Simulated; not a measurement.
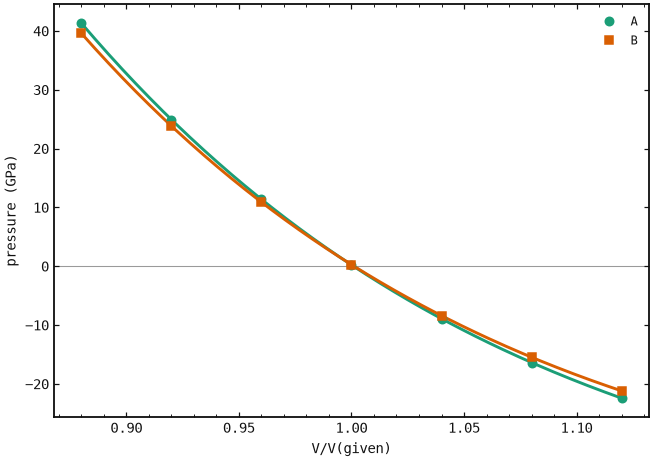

Plotted: pressure against V/V(given), with one curve for each functional, for Mo (space group Fm-3m). The labels are replaced by letters. In alphabetical order the cases are: PBE; r2SCAN.

Method: plane-wave DFT, scalar-relativistic PAW made under PBE with cores redone for the functional, no dispersion; the given relaxed cell is scaled uniformly, energy at zero smearing counts from the unscaled cell, pressure at the given Fermi-Dirac smearing is positive in compression. All runs: no spin polarisation.

- smearing width: 0.1 eV
- k mesh: 15×15×15

Which letter stands for which functional?

Answer. A: r2SCAN; B: PBE.

Run times: 14 timed runs behind this took 1.8 to 7.8 s of wall time each (median 3.9 s), on one thread of Intel Xeon Platinum 8259CL (Skylake/Cascade Lake). The hosts were shared with other jobs. The program was a development build.
